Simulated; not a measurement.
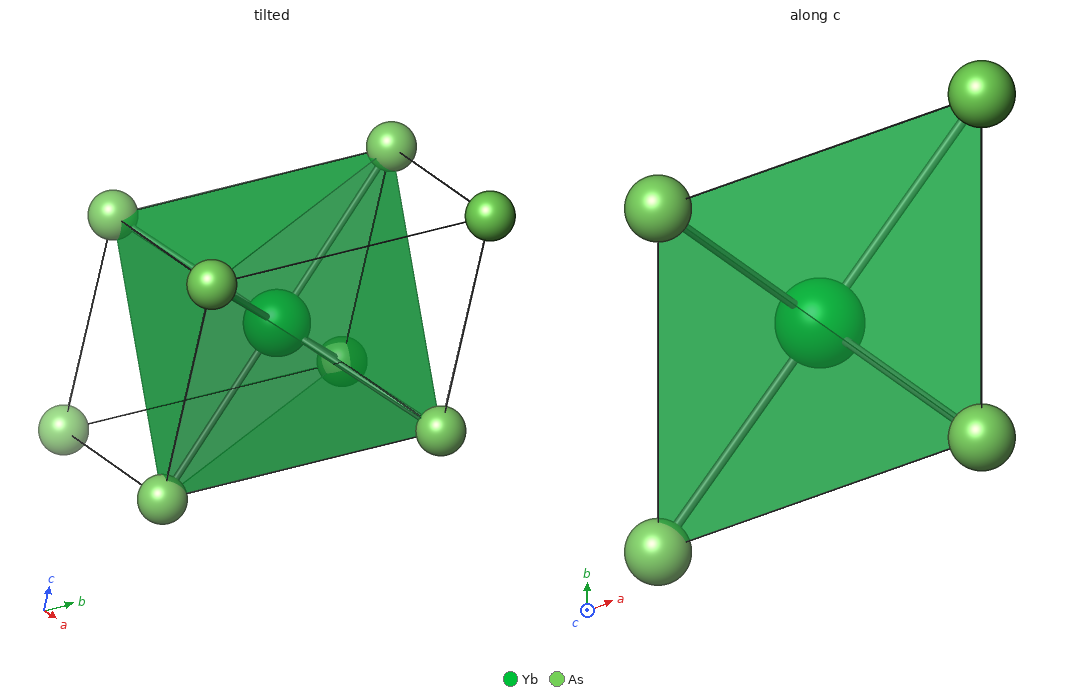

Drawn in the polyhedral manner and seen slightly off an axis and along the c axis. The simulation cell is drawn as a box.

Full input:
```yaml
crystal:
  lattice:
    - [0.0, 2.8104966554, 2.8104966554]
    - [2.8104966554, 0.0, 2.8104966554]
    - [2.8104966554, 2.8104966554, 0.0]
  atoms:
    - { symbol: Yb, position: [0.5, 0.5, 0.5] }
    - { symbol: As, position: [0.0, 0.0, 0.0] }
basis:
  ecutwfc: 420
  ecutrho_ratio: 4
kpoints:
  mp_grid: { grid: [6, 6, 6] }
hamiltonian:
  xc: pbe
scf:
  occupations: { method: gaussian, width: 0.05 }
output:
  forces: true
  stress: true
  eigenvalues: true
  populations: true
  hubbard: { sites: [{ species: Yb, l: f }] }
  topological_invariants: true
magnetization:
  noncollinear: true
  spin_orbit: true
```
Run as:
```sh
dft run input.yaml --threads 4 --pin off --max-ram 9216MiB --backend cpu --events-out ev --progress --plain --runs-dir out
```

Run with DFT PBE, spin-orbit coupling, plane waves, PAW and these settings: plane waves to 420 eV, a 6×6×6 k-point grid, Gaussian smearing of 0.05 eV, no moments seeded, so the run stays non-magnetic, spinor wavefunctions.

What is the band gap, if any?

No gap: in this calculation bands cross the Fermi level.

Would the cell expand or shrink if it could?

The computed pressure is 6.3 GPa (compressed: it would expand).

Provenance: a structure type known for this compound. Earlier steps of the study, as a rule a relaxation of our own, may have changed the cell and positions, so they can lie some per cent off the listed ones. It went into a calculation with the program.

At this level of theory the run's own cell isn't at rest (compressed, at 6 GPa), so its distances can differ from those at equilibrium, the more so the softer the solid.

Time and hardware: the PBE single point with spin-orbit coupling behind this (2 atoms in its input) took 2.4 s on 4 threads of Intel Xeon 6975P-C (Granite Rapids), with a peak memory of 0.67 GiB. The host was shared with other jobs. The program was a development build.
